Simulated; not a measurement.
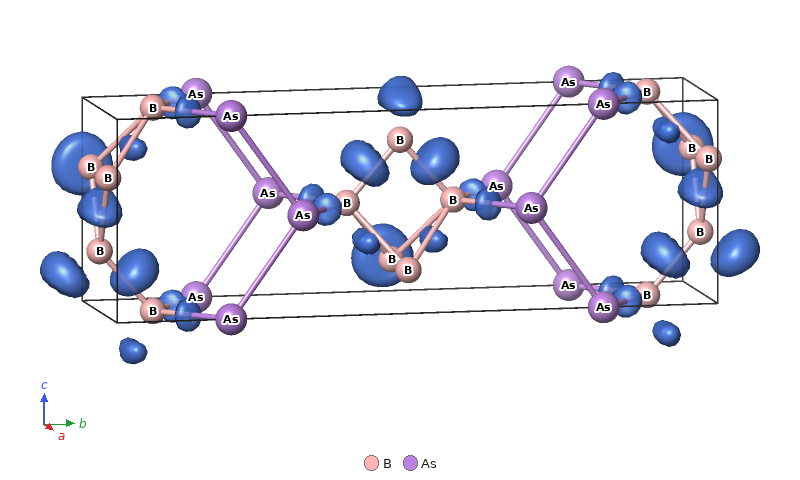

Figure. B$_{5}$As$_{2}$. Isosurface of the electron localisation function at 0.8 (blue), seen slightly off an axis. Only the valence region is drawn (cores and ρ < 0.01 e/Å³ removed). Sticks mark near contacts.

Space group Amm2; a generated structure, not necessarily the stable one; computed without spin polarisation.

Level of theory: DFT PBE, scalar-relativistic, plane waves, PAW.

Core electrons are frozen (PAW), and the valence fields are smoothed inside the atomic spheres.

```yaml
crystal:
  lattice:
    - [-3.26361, 0.00000, 0.00000]
    - [0.00000, 12.66202, 0.00000]
    - [0.00000, 0.00000, -4.22588]
  atoms:
    - { symbol: B, position: [0.25849, 0.00000, 0.68380] }
    - { symbol: B, position: [0.25849, 0.50000, 0.18380] }
    - { symbol: B, position: [0.74151, 0.00000, 0.68380] }
    - { symbol: B, position: [0.74151, 0.50000, 0.18380] }
    - { symbol: B, position: [0.50000, 0.50000, 0.79813] }
    - { symbol: B, position: [0.50000, 0.00000, 0.29813] }
    - { symbol: B, position: [0.50000, 0.08873, 0.99555] }
    - { symbol: B, position: [0.50000, 0.58873, 0.49555] }
    - { symbol: B, position: [0.50000, 0.91127, 0.99555] }
    - { symbol: B, position: [0.50000, 0.41127, 0.49555] }
    - { symbol: As, position: [0.00000, 0.81001, 0.99917] }
    - { symbol: As, position: [0.00000, 0.31001, 0.49917] }
    - { symbol: As, position: [0.00000, 0.18999, 0.99917] }
    - { symbol: As, position: [0.00000, 0.68999, 0.49917] }
```

Q: What do the ELF domains correspond to?

A: At this value the surface marks out eight regions between bonded As–B atoms and twelve regions between bonded B–B atoms, counted in one cell of 14 atoms. Regions shared between cells count once.

Values along some short contacts:
B–B (1.58 Å): the ELF peaks at about 0.75 between the atoms. B–As (2.08 Å): the ELF peaks at about 0.85 between the atoms.

Q: Metal or insulator at this level of theory?

A: It is gapless in this calculation (a metal or semimetal).

Cost: the PBE cell relaxation behind this (7 atoms in its input) took 4.3 min on one thread of Arm Neoverse V2, with a peak memory of 0.53 GiB. Command: `dft run input.yaml --threads 1 --pin off --max-ram 2560MiB --backend cpu --events-out ev --progress --plain --runs-dir out`. The host was shared with other jobs. The program was a development build.
